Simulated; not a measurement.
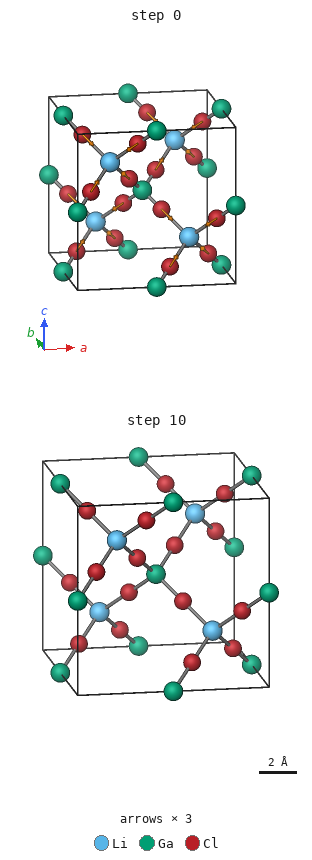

The structure of crystalline LiGaCl$_{4}$ (a generated structure, set up in F-43m) (coarse preliminary run) before (top) and after (bottom) a relaxation, at one scale. The orange arrows give the displacements (the part carried along by the change of the cell is left out), 3 times their true length.

The picture is a ball-and-stick view of the conventional cell (4 times the calculation's cell), seen slightly off an axis. Lengths and directions refer to the drawn axes.

These are results of an electronic-structure code, DFT PBE, scalar-relativistic, plane waves, PAW, not measurements. (plane-wave cutoff 420 eV; k-point mesh 4 × 4 × 4; occupations gaussian; smearing width 0.1 eV; no spin polarisation; cell and atoms relaxed; force threshold 0.04 eV/Å; at most 70 steps)

### Summarise the run.

The largest moves relative to the cell, 0.32 Å, are those of Cl atoms. Li and Ga stay in place. Cell: a = b = c 8.794 → 10.641 Å (+21.0 %). Volume +77.2 %. Among the contacts that change: Cl–Cl 2.536 → 3.593 Å, Cl–Ga 1.553 → 2.200 Å, Cl–Li 2.255 → 2.407 Å. The space group stays F-43m (No. 216). The energy falls by 35.567 eV per cell of the calculation in 8 accepted moves (10 points after the start). Largest force component: 26 eV/Å at the start, 0.0015 eV/Å at the end. The pressure goes from 90.27 to −0.01 GPa. At 2 points the geometry stayed and the basis and grid were re-selected for the new cell (energy shift of 0.186 eV per cell of the calculation at most each time). The run took 61 s on 1 thread of Arm Neoverse V1, on a shared host, peak memory 0.47 GiB.
